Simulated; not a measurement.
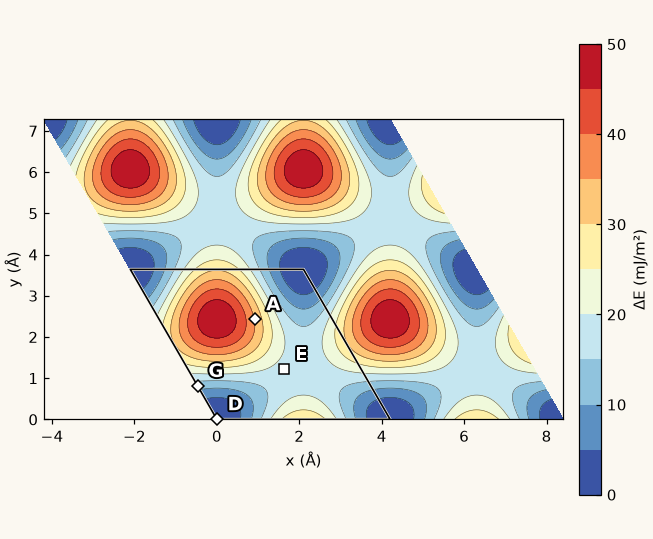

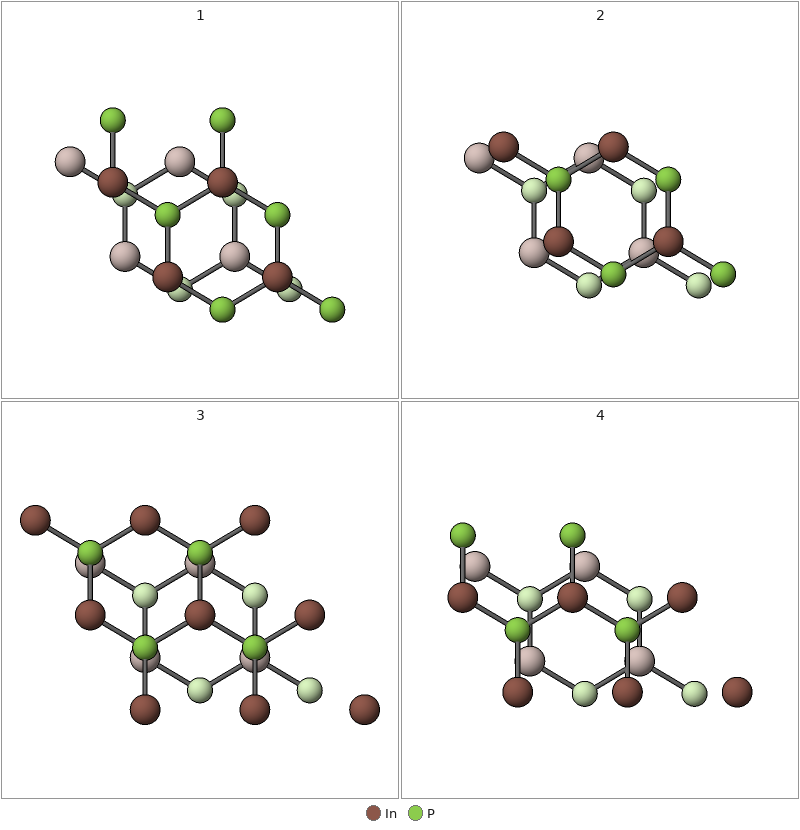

A bilayer of two InP sheets of the honeycomb type (4 atoms in the cell). The upper layer of a bilayer is slid over the lower one; relaxed at each slide: nothing; the origin of the map has P4 above In1; the distance between the facing planes is held at 4.36 Å. Places are given modulo a cell vector. The map is drawn in real space over the plane of the slide. The scan uses a 9 × 9 grid; 19 points were computed and 62 follow by symmetry. Energies are in mJ/m², from the lowest grid point. At a held distance the lowest stacking need not be the one that binds best once the distance relaxes. Theory: DFT PBE+D3(BJ), scalar-relativistic, plane waves, PAW. Settings: cutoff 420 eV, k-mesh 9×9×1, gaussian smearing 0.05 eV, no spin polarisation.

The picture shows filled contours, the outline of one cell of the 2 × 2 shown, lettered points. Between grid points the surface is interpolated. The numbered pictures are the structures at these points, in random order. They are seen from 5° off the normal. The lower layer is drawn fainter.

Which structure belongs to which point?

A is structure 2: (5/9, 6/9) of the cell vectors, 34.2 mJ/m²; D is structure 3: (0/9, 0/9) of the cell vectors, 0.0 mJ/m²; E is structure 1: (5/9, 3/9) of the cell vectors, 18.1 mJ/m²; G is structure 4: (0/9, 2/9) of the cell vectors, 12.2 mJ/m².

PAW datasets: the set soft_1.

A run of the calculation behind this (4 atoms in its input) took 5.1 min of wall time on one thread of Arm Neoverse V2. Launch command: `dft run input.yaml --threads 1 --pin off --max-ram 3072MiB --backend cpu --events-out ev --progress --plain --runs-dir out`. The host was shared with other jobs. The program was a development build.
